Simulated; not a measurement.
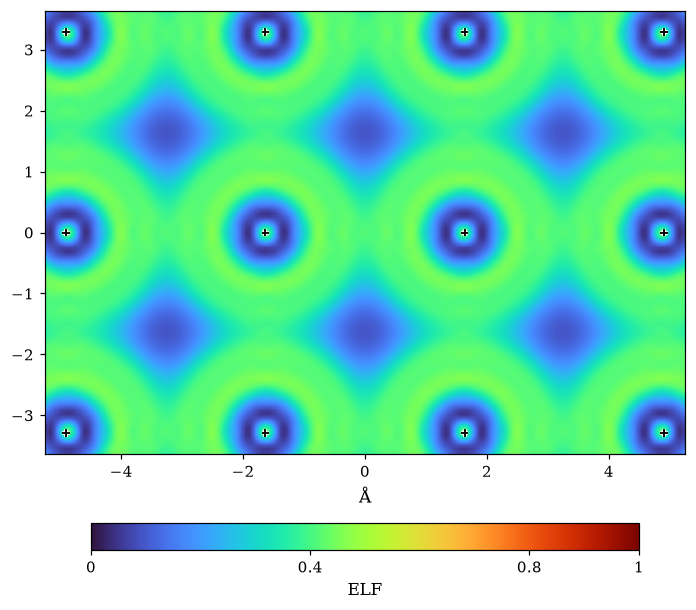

The ELF on a plane through atoms (crosses mark nuclei in the plane).

Theory: DFT PBE, scalar-relativistic, plane waves, PAW.

Candidates:
A. Bi, a = 6.51 Å, b = 3.27 Å, c = 3.29 Å, α = 90.00°, β = 90.00°, γ = 90.00°. Space group Pmma; a structure generated by program, which may or may not match a known phase.
B. Hg, a = 3.12 Å, b = 3.12 Å, c = 29.83 Å, α = 90.00°, β = 90.00°, γ = 90.00°. A structure generated by program, which may or may not match a known phase.
C. NiO₂, a = 3.19 Å, b = 4.67 Å, c = 23.80 Å, α = 90.00°, β = 90.00°, γ = 90.00°. A structure generated by program, which may or may not match a known phase; computed without spin polarisation.

Q: Which candidate gave the map?

A: Candidate A: Bi on the (100) plane of the conventional cell, which holds Bi. Bi–Bi (3.29 Å): the ELF is about 0.40 at the midpoint.

Run times: 3 timed runs behind this (inputs of 2 to 3 atoms) needed 55 s to 1.9 min of wall time each, on one thread of Intel Xeon 6975P-C (Granite Rapids) or Intel Xeon Platinum 8259CL (Skylake/Cascade Lake). The hosts were shared, so the times are rough. The program was a development build.
